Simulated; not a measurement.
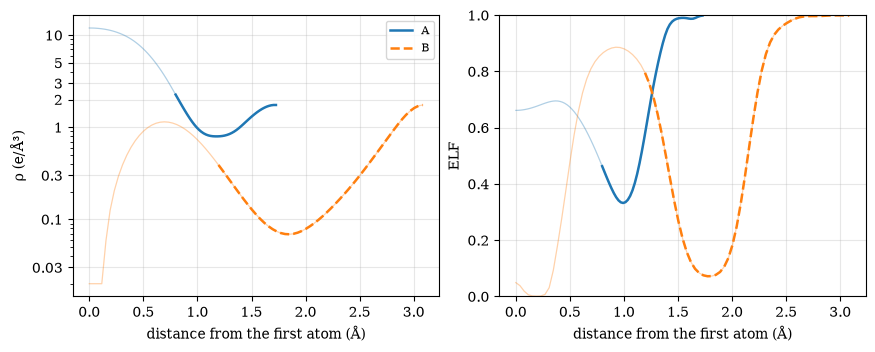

Figure 1: Cs2H6Pt. Valence pseudo-density and ELF along straight lines between neighbouring atoms. Thin, pale parts lie inside the atomic spheres.

Space group P-62m; started from the Ti6Si2B_189 prototype, which need not be the ambient phase.

The calculation used an electronic-structure code, DFT PBE, scalar-relativistic, plane waves, PAW.

In a PAW calculation such maps are meaningful between the atoms, not at the nuclei.

```cif
data_structure
_symmetry_space_group_name_H-M 'P 1'
_symmetry_Int_Tables_number 1
_cell_length_a 6.6456
_cell_length_b 6.6456
_cell_length_c 3.6187
_cell_angle_alpha 90.000
_cell_angle_beta 90.000
_cell_angle_gamma 120.000
_cell_volume 138.40
loop_
_atom_site_label
_atom_site_type_symbol
_atom_site_fract_x
_atom_site_fract_y
_atom_site_fract_z
_atom_site_occupancy
Cs1 Cs 0.33333 0.66667 0.50000 1
Cs2 Cs 0.66667 0.33333 0.50000 1
H1 H 0.74029 0.00000 0.00000 1
H2 H 0.25971 0.25971 0.00000 1
H3 H 0.00000 0.74029 0.00000 1
H4 H 0.13030 0.00000 0.50000 1
H5 H 0.86970 0.86970 0.50000 1
H6 H 0.00000 0.13030 0.50000 1
Pt1 Pt 0.00000 0.00000 0.00000 1
```

Which curve belongs to which contact (Cs–H and Pt–H)? The first atom named is at distance zero.

Answer. Curve A: Pt–H (1.73 Å): the density is about 1.7 e/Å³ at the midpoint; the ELF climbs to about 1 towards the hydrogen. Curve B: Cs–H (3.08 Å): ρ is about 0.11 e/Å³ halfway; the ELF climbs to about 1 towards the hydrogen.

Time and hardware: the PBE cell relaxation behind this (9 atoms in its input) needed 94 s on one thread of Arm Neoverse V2, with a peak memory of 0.45 GiB. Launch command: `dft run input.yaml --threads 1 --pin off --max-ram 2560MiB --backend cpu --events-out ev --progress --plain --runs-dir out`. The host was shared, and the program was a development build.
